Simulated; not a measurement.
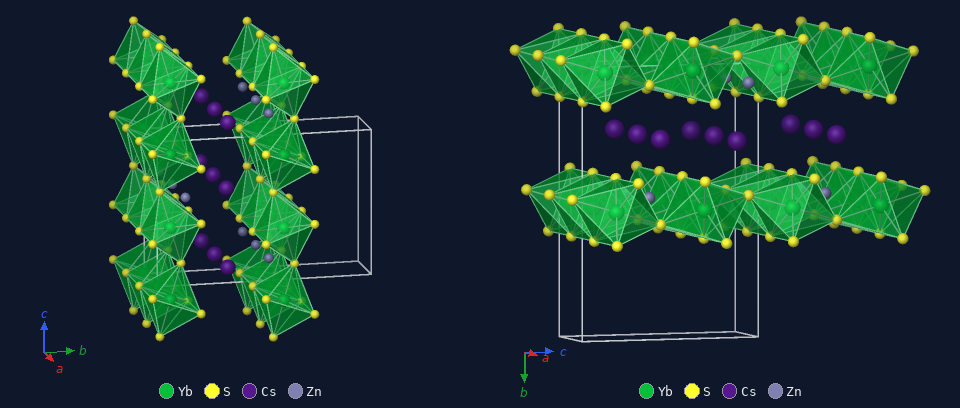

Polyhedra are drawn about Yb (bonds: S–Yb below 3.1 Å); other atoms are plain spheres. Two views of the same piece.

System CsYbZnS3 (space group Cmcm, No. 63); source of the atomic positions: the geometry relaxed with the program, DFT, PAW plane waves, r2scan; the starting structure was generated, so it need not be a known form of this composition.

> What figure surrounds each Yb atom, and what does it share with the other drawn polyhedra?

Yb: YbS6 octahedron, sharing edges with two neighbours and corners with two neighbours.

> How do these polyhedra hang together as a whole?

They form layers of corner- and edge-sharing octahedra parallel to (010). Their corner atoms also have Cs and Zn as close neighbours (those links are not drawn).

The run behind this (12 atoms in its input) took 2.4 min of wall time on 2 threads of Intel Xeon 6975P-C (Granite Rapids). The host was shared, and the program was a development build.
